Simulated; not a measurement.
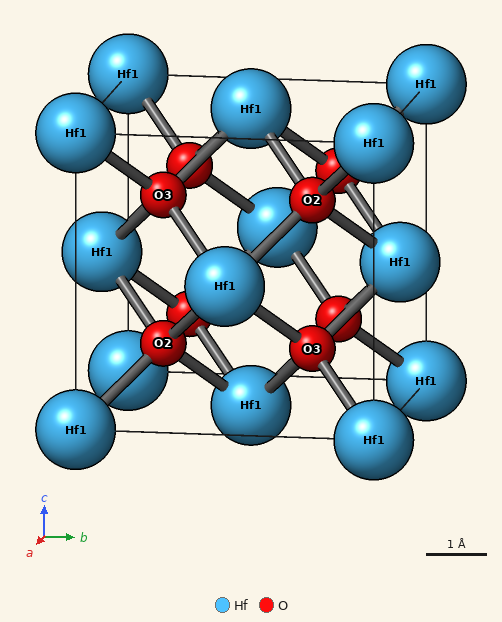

Figure 1. The structure (ball-and-stick view of the cell 4 times as large as that of the calculation, set on its symmetry axes, seen slightly off an axis; atoms are numbered from 1 in the order of the input). Near neighbours in the crystal (not all of them lie inside the picture): Hf has 8 O at 2.19 Å; O has 4 Hf at 2.19 Å.

## Band-structure calculation, with input and output: HfO2

HfO2 (Fm-3m, 3 atoms in the cell), computed with DFT, r2SCAN+rVV10, plane waves, PAW, no spin polarisation.

The structure was built on a prototype by a generator. The geometry comes from this level: r2scan-rvv10. Figures and captions count atoms from 1; the log counts them from 0 in places.

**Output**
```
scf.n_extra_bands = 4 over 19 filled bands (N_el = 38.0): the run solves 23 bands
Engine: dft, x86_64-unknown-linux-gnu
Pseudopotentials: kind: paw
Pseudopotential: Hf, paw, valence charge 26, recommended cutoff 500 eV (meta_gga), Hf.paw
Pseudopotential: O, paw, valence charge 6, recommended cutoff 500 eV (meta_gga), O.paw
Functional definition: r2SCAN+rVV10
  parameter k0 = 0.174
  parameter k1 = 0.065
  parameter a1 = 4.9479
  exchange = r2scan_x(k0 = k0, k1 = k1, a1 = a1)
  correlation = r2scan_c + rvv10(11.95, 0.0093)
Crystal: 3 atoms, lattice volume = 32.139 Å³
Basis set: ecut = 500 eV, 869 PW (Γ), exchange–correlation on 120×120×120 points (64 copies of the dense FFT grid, shifted against one another)
Bands: 23, of which v1, the nominal top of the filled ones, is band 19 counted from 1 (18 counted from 0)
Symmetry: 48 space group operations
Space group: Fm-3m (ITA 225), of the structure as read, at distance tolerance 3.2e-5 Å
k-points: 47 of 1000
Non-local potential: Hf, projectors of the file, l = 0: 3, l = 1: 2, l = 2: 2, l = 3: 3
Non-local potential: O, projectors of the file, l = 0: 2, l = 1: 2, l = 2: 1
PAW form: soft (Blöchl's): semilocal exchange-correlation on the pseudo side does not see the compensation charge
rVV10 density: all electrons in the spheres
PAW frozen core: Hf, regenerated for the run's functional (the file was generated under x = pbe(κ = 0.804, μ = 0.2195149727645171), c = pbe(β = 0.06672455060314922))
PAW frozen core: O, regenerated for the run's functional (the file was generated under x = pbe(κ = 0.804, μ = 0.2195149727645171), c = pbe(β = 0.06672455060314922))
PAW one-centre angular grid: Hf, 974 points (default); XC on 160 Gauss nodes
PAW one-centre angular grid: O, 302 points (default); XC on 160 Gauss nodes
Initial density: superposition of atomic densities (neutral atoms: chi_scale 0, normalization atom), corrected by the library's trained network
Initial wavefunctions: pseudopotential atomic-orbital guess
Functional: x = r2scan, c = r2scan + rvv10(b = 11.95, C = 0.0093); τ floored in thin density (d = 2e-4 eV/Å³)
SCF iter   1: F=—  HF=-16872.853684 eV  |F-HF|=—  |Δ(HF+E_count)|=         —  Δρ=9.91e-3  dr2=2.68e-2  dr2_τ=2.20e-1  ethr=1.77e-3  ⟨swp⟩=5.2  Hψ=4094  notcnv=0
preconditioner: auto → none  [insulator: Δε(μ)=4.416 eV  Ē_g=19.334 eV  σ=0.030 eV  W_gap=1.00  n_scr=14 (ndim 8)  ℏωp=39.3 eV  f_vac=0.064  D(μ)=0.00/eV (n_scr^D=0)  ε∞_Penn≈5.1]
SCF iter   2: F=—  HF=-16872.919505 eV  |F-HF|=—  |Δ(HF+E_count)|=   6.58e-2  Δρ=5.15e-3  dr2=2.59e-3  dr2_τ=1.56e-3  ethr=7.07e-5  ⟨swp⟩=2.6  Hψ=2576  notcnv=0
SCF iter   3: F=—  HF=-16872.919675 eV  |F-HF|=—  |Δ(HF+E_count)|=   1.70e-4  Δρ=2.34e-3  dr2=6.38e-4  dr2_τ=1.24e-4  ethr=6.82e-6  ⟨swp⟩=2.0  Hψ=1920  notcnv=0
SCF iter   4: F=—  HF=-16872.919821 eV  |F-HF|=—  |Δ(HF+E_count)|=   1.45e-4  Δρ=5.52e-4  dr2=4.66e-5  dr2_τ=9.90e-6  ethr=1.68e-6  ⟨swp⟩=2.0  Hψ=1825  notcnv=0
SCF iter   5: F=—  HF=-16872.919836 eV  |F-HF|=—  |Δ(HF+E_count)|=   1.55e-5  Δρ=1.88e-4  dr2=6.76e-6  dr2_τ=1.22e-6  ethr=1.23e-7  ⟨swp⟩=2.0  Hψ=1886  notcnv=0
SCF iter   6: F=—  HF=-16872.919835 eV  |F-HF|=—  |Δ(HF+E_count)|=   1.27e-6  Δρ=4.51e-5  dr2=3.51e-7  dr2_τ=5.21e-8  ethr=1.78e-8  ⟨swp⟩=2.0  Hψ=1446  notcnv=0
SCF iter   7: F=-16872.919835 eV  HF=-16872.919835 eV  |F-HF|=2.89e-8  |Δ(HF+E_count)|=   1.13e-7  Δρ=1.23e-5  dr2=4.39e-8  dr2_τ=3.57e-9  ethr=2.63e-10  ⟨swp⟩=6.0  Hψ=5139  notcnv=0
SCF 1 converged in 7 iterations: F = -16872.919835 eV  dr2 = 4.39e-8
  greatest PAW one-centre occupation: 0.999 electrons in one spin orbital (limit 2), on the Hf atom at site 0 (counted from 0), in its partial waves of l = 3
NSCF: frozen V_eff on 6 k-points
SCF converged after 7 iterations
Free energy (F): -16872.919835 eV
Harris-Foulkes:  -16872.919835 eV  (|F-HF|=2.89e-8)
Internal energy: -16872.919835 eV  (E = F + TS)
E sigma→0 (E₀):  -16872.919835 eV
Fermi energy:    18.103366 eV
--- Per-component energies (eV) ---
  E_band       = 36.381613
  E_kinetic    = 775.176479
  E_local      = -5697.294969  (includes V_loc(G=0)·N_el)
  E_nonlocal   = -1152.523853
  E_hartree    = 2618.710383
  E_xc         = -427.946631
  E_vxc        = -504.665730  (∫ρ·V_xc dr)
  E_paw        = -7271.169204  (= ΣΔE_a)
  E_vpaw       = 1350.747974  (= ΣTr[D̂ρ^β])
  E_aug_tail   = 0.001575  (compensation charges beyond the density's cutoff)
  E_vtau       = 27.518324  (kinetic-family band-sum trace: ∫τ·v_τ [+ j·A + Jᵃ·Aᵃ] dr)
  E_ewald      = -5718.131255
  E_core_change = 0.257640  (= ΣΔE_core)
  E_smearing   = -0.000000  (= −TS)
  E_closure    = -0.000000  (closes the sum)
  Σ components = -16872.919835   (vs F -16872.919835, Δ=0.00e0)
--- Forces (eV/Å), atoms counted from 1 ---
  atom   1  Hf    -0.00000000    -0.00000000    -0.00000000
  atom   2  O      0.00000000     0.00000000     0.00000000
  atom   3  O     -0.00000000     0.00000000     0.00000000
  max |Σ_I F_I| component: 2.31e-18 eV/Å
--- Stress (GPa, compression-positive) ---
       -0.000914       0.000000       0.000000
       -0.000000      -0.000914       0.000000
       -0.000000       0.000000      -0.000914
  P = ⅓ Tr σ = -0.0009 GPa (-0.009 kbar)
--- Band table (eV; the first three rows and the last of 47) ---
  k-point 0: bands = ["-46.5904", "-14.4476", "-14.4476", "-14.4476", "-3.9103", "-1.0100", "5.0377", "5.0377", "5.0377", "5.1102", "5.1102", "5.1102", "5.3014", "10.3771", "10.3771", "10.3771", "15.3037", "15.3037", "15.3037", "20.3785", "20.3785", "22.3844", "27.1658"]
  k-point 1: bands = ["-46.5889", "-14.4982", "-14.4528", "-14.4528", "-3.7696", "-1.1069", "5.0401", "5.0401", "5.0405", "5.1060", "5.1060", "5.1103", "5.2696", "10.4811", "10.4811", "10.6694", "14.9985", "15.1140", "15.1140", "20.5712", "20.5712", "22.7931", "26.6504"]
  k-point 2: bands = ["-46.5849", "-14.6265", "-14.4664", "-14.4664", "-3.4069", "-1.3347", "5.0457", "5.0457", "5.0493", "5.0965", "5.0965", "5.1106", "5.2033", "10.7570", "10.7570", "11.4066", "14.3057", "14.6994", "14.6994", "20.9466", "20.9466", "23.4782", "25.9220"]
  k-point 46: bands = ["-46.5691", "-14.8417", "-14.7207", "-14.5830", "-2.0059", "-1.8654", "5.0540", "5.0638", "5.0725", "5.0737", "5.0776", "5.0935", "5.1077", "10.1532", "11.0868", "12.9674", "13.5782", "14.4641", "15.7563", "21.0976", "21.7797", "23.5285", "23.9271"]
```

**File bands.tsv**
```
# k_distance	band_0	band_1	band_2	band_3	band_4	band_5	band_6	band_7	band_8	band_9	band_10	band_11	band_12	band_13	band_14	band_15	band_16	band_17	band_18	band_19	band_20	band_21	band_22
# fermi_ev = 18.103366
# lock_threshold_ev = 1e-6
# [0, 0, 0] at k_distance = 0.000000
# [0.5, 0, 0.5] at k_distance = 1.244936
# [0.625, 0.25, 0.625] at k_distance = 1.685087
# [0.375, 0.375, 0.75] at k_distance = 2.447452
# [0.5, 0.5, 0.5] at k_distance = 3.209816
# [0.5, 0.25, 0.75] at k_distance = 4.090119
# levels_relative_to = fermi_ev
# free_energy_ev = -16872.919835
# largest_residual_norms_ev = 3.869e-3 9.980e-4 1.201e-3 2.904e-3 8.401e-4 1.861e-3 3.967e-4 7.313e-4 1.055e-3 1.178e-3 1.209e-3 1.197e-3 1.035e-3 6.025e-4 1.198e-3 2.119e-3 3.614e-3 1.381e-3 3.904e-3 1.164e-3 3.298e-3 1.643e-3 1.536e-3
0.000000	-64.693752	-32.550947	-32.550947	-32.550947	-22.013710	-19.113401	-13.065652	-13.065652	-13.065652	-12.993133	-12.993133	-12.993133	-12.801917	-7.726225	-7.726225	-7.726225	-2.799703	-2.799703	-2.799703	2.275133	2.275133	4.280984	9.062439
1.244936	-64.672483	-33.076260	-32.684363	-32.684363	-20.273472	-19.818371	-13.048906	-13.042543	-13.042543	-13.022667	-13.019882	-13.019882	-12.977448	-8.839039	-5.763863	-5.763863	-3.777384	-3.777384	-2.144962	2.136512	3.927796	5.168064	6.676254
1.685087	-64.672932	-32.970758	-32.807612	-32.658720	-20.201284	-19.914101	-13.047492	-13.041041	-13.040551	-13.024002	-13.019941	-13.013205	-12.991583	-8.157830	-6.321911	-5.637388	-4.499322	-3.552034	-2.500898	2.657367	3.844271	5.445159	6.057138
2.447452	-64.672932	-32.970758	-32.807612	-32.658720	-20.201284	-19.914101	-13.047492	-13.041041	-13.040551	-13.024002	-13.019941	-13.013205	-12.991583	-8.157830	-6.321911	-5.637388	-4.499322	-3.552034	-2.500898	2.657367	3.844271	5.445159	6.057138
3.209816	-64.677775	-33.041469	-32.605094	-32.605094	-20.782051	-19.677494	-13.055505	-13.055505	-13.034191	-13.014322	-13.014322	-12.992072	-12.986228	-6.641476	-6.641476	-5.294814	-4.985406	-4.059034	-4.059034	2.988288	2.988288	5.503543	7.343079
4.090119	-64.672474	-32.884962	-32.884962	-32.686600	-20.038260	-20.038260	-13.049392	-13.038776	-13.031172	-13.027867	-13.027867	-13.003198	-13.003198	-7.583507	-7.418372	-4.836819	-4.836819	-3.622246	-2.370619	3.150951	3.579319	5.598303	5.598303
```

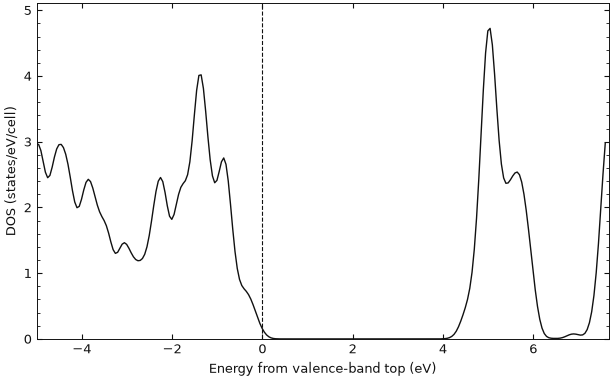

Figure 2. Density of states (the curve is built from the levels of the k mesh with Gaussians 0.3 eV wide, which also blur the band edges), with energies from the valence-band top. There is a gap of 4.28 eV on the k-point mesh. Small ripples come from the finite k-point mesh.

This output came from the following input.

**Input**
```yaml
crystal:
  lattice:
    - [0.0, 2.5234973484, 2.5234973484]
    - [2.5234973484, 0.0, 2.5234973484]
    - [2.5234973484, 2.5234973484, 0.0]
  atoms:
    - { symbol: Hf, position: [0.0, 0.0, 0.0] }
    - { symbol: O, position: [0.75, 0.75, 0.75] }
    - { symbol: O, position: [0.25, 0.25, 0.25] }
kpoints:
  mp_grid: { grid: [10, 10, 10] }
  band_path:
    path:
      - [0.0, 0.0, 0.0]
      - [0.5, 0.0, 0.5]
      - [0.625, 0.25, 0.625]
      - [0.375, 0.375, 0.75]
      - [0.5, 0.5, 0.5]
      - [0.5, 0.25, 0.75]
    npoints: 1
hamiltonian:
  xc: r2scan
  dispersion: rvv10
scf:
  occupations: { method: fermi_dirac, width: 0.03 }
  n_extra_bands: 4
output:
  forces: true
  stress: true
  eigenvalues: true
```

Launched with:
```bash
dft run input.yaml --threads 2 --pin off --max-ram 2211MiB --backend cpu --events-out ev --progress --plain --runs-dir out
```

**Key numbers**

| quantity | value |
| --- | --- |
| outcome | converged |
| space group (tolerance 0.01 Å) | Fm-3m (225) |
| electrons treated | 38 |
| free energy | −16872.9198 eV |
| Fermi energy | 18.103 eV |
| gap on the k-point mesh | 4.28 eV |
| pressure | 0.00 GPa |
| largest force (length of the vector) | under 0.001 eV/Å |
| hardware | 2 threads of INTEL XEON PLATINUM @ 2.10GHz (Emerald Rapids), 24 GiB of memory available, shared host |
| wall time | 3 s (CPU time 5.5 s) |
| peak memory | 0.52 GiB |

**Remarks**

Spin–orbit coupling is left out, which matters for Hf.
